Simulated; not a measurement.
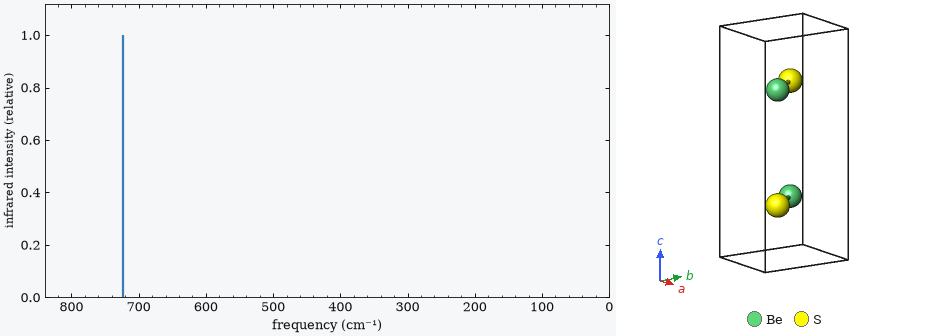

Caption: Infrared spectrum of the zone-centre phonons for BeS, space group P6_3/mmc (No. 194) (cell built by us, not taken from a database). The spectrum is scaled to its strongest line. These are zero-field (TO) frequencies; inactive modes don't show. Modes with imaginary frequency are left out of the spectrum. The conventional cell is drawn beside the plot.

Two modes are imaginary, the softest at 268.8i cm⁻¹, so the structure is dynamically unstable. The strongest infrared line is at 722.8 cm⁻¹, the only infrared-active level among the modes of real frequency.

How it was computed, with an electronic-structure code: perturbation theory at the zone centre of a relaxed insulator, optical modes (intensities summed over a level), dielectric tensors and Born charges, a negative frequency is imaginary, spin-unpolarised plane waves. Level: PBEsol.

| setting | value |
| --- | --- |
| periodic directions | 3 |
| potentials | PAW |
| wave cutoff | 420 eV |
| k mesh | 9×9×4 |

Starting cell:
```
CELL_PARAMETERS angstrom
3.47137 0.00000 0.00000
-1.73569 3.00630 0.00000
0.00000 0.00000 6.21474
ATOMIC_POSITIONS crystal
Be 0.33333 0.66667 0.25000
Be 0.66667 0.33333 0.75000
S 0.66667 0.33333 0.25000
S 0.33333 0.66667 0.75000
```

Limits of the calculation: response not fully shown to be converged on the k mesh.

Input of the run:
```
crystal:
  lattice:
    - [3.4713735135, 0.0, 0.0]
    - [-1.7356867568, 3.0062976487, 0.0]
    - [0.0, 0.0, 6.2147404015]
  atoms:
    - { symbol: Be, position: [0.3333333333, 0.6666666667, 0.25] }
    - { symbol: Be, position: [0.6666666667, 0.3333333333, 0.75] }
    - { symbol: S, position: [0.6666666667, 0.3333333333, 0.25] }
    - { symbol: S, position: [0.3333333333, 0.6666666667, 0.75] }
kpoints:
  mp_grid: { grid: [9, 9, 4] }
hamiltonian:
  xc: pbesol
scf:
  occupations: { method: fixed }
phonons:
  method: dfpt
  dielectric: true
  qpoints: [[0, 0, 0]]
  rigid_motions: translations
```

Launched with:
```bash
dft run input.yaml --threads 2 --pin off --max-ram 2211MiB --backend cpu --events-out ev --progress --plain --runs-dir out
```

The PBEsol phonon run behind this took 87 s of wall time on 2 threads of AMD EPYC (Zen 3), with a peak memory of 0.65 GiB. The host was shared, and the program was a development build.
